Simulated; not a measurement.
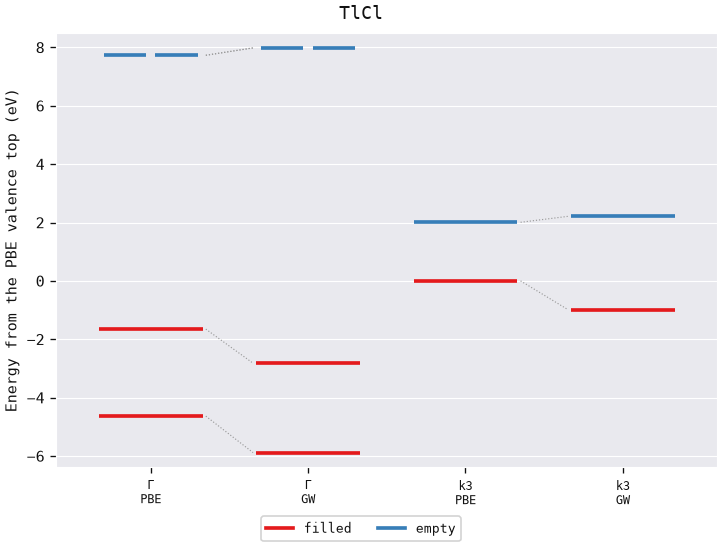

Kohn-Sham (PBE) and quasiparticle levels side by side at points of the k mesh; filled and empty levels have different colours. System: TlCl, space group Pm-3m (No. 221), 2 atoms in the cell. unnamed-code-dev; G0W0@PBE, plasmon-pole screening, JTH PAW set, no spin polarisation, 4×4×4 k mesh, 700 eV cutoff.

The gap on the mesh goes from 2.01 eV in PBE to 3.19 eV, an opening of 1.18 eV. The valence top moves by −0.98 eV and the conduction bottom by +0.20 eV.

These values hold for 353 empty bands and a screening cutoff of 200 eV on this mesh, not for the basis limit. Spin-orbit coupling is left out, which matters for Tl.
